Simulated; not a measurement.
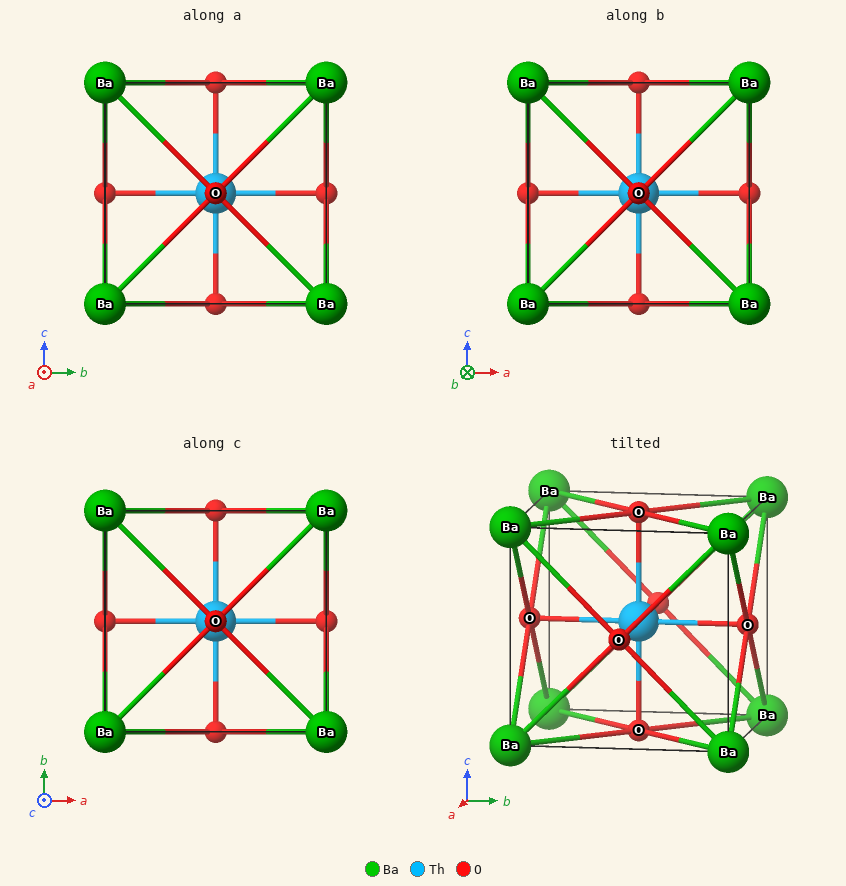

We look at a ball-and-stick model of the crystal along the a axis, along the b axis, along the c axis and slightly off an axis. The frame is the conventional unit cell; atoms at its boundary are shown with their periodic copies.

Lattice parameters: a = 4.528 Å, b = 4.528 Å, c = 4.528 Å, α = 90.00°, β = 90.00°, γ = 90.00°. Put a along x and b in the xy plane.

Question: Transcribe the picture into a POSCAR file.

Answer:
```
Ba Th O
1.0
     4.528    0.000    0.000
     0.000    4.528    0.000
     0.000    0.000    4.528
Ba Th O
1 1 3
Direct
  0.0000 0.0000 0.0000
  0.5000 0.5000 0.5000
  0.0000 0.5000 0.5000
  0.5000 0.5000 0.0000
  0.5000 0.0000 0.5000
```

Provenance: a structure type known for this compound. The cell was then strained or its atoms displaced on purpose. It was the input of a calculation with the program.

At this level of theory the cell isn't at rest (compressed, at 5 GPa), so its distances can differ from those at equilibrium, the more so the softer the solid.

Cost: the PBE single point with spin-orbit coupling behind this (5 atoms in its input) needed 4.9 s (wall time) on 8 threads (processor not recorded). The program was a development build.
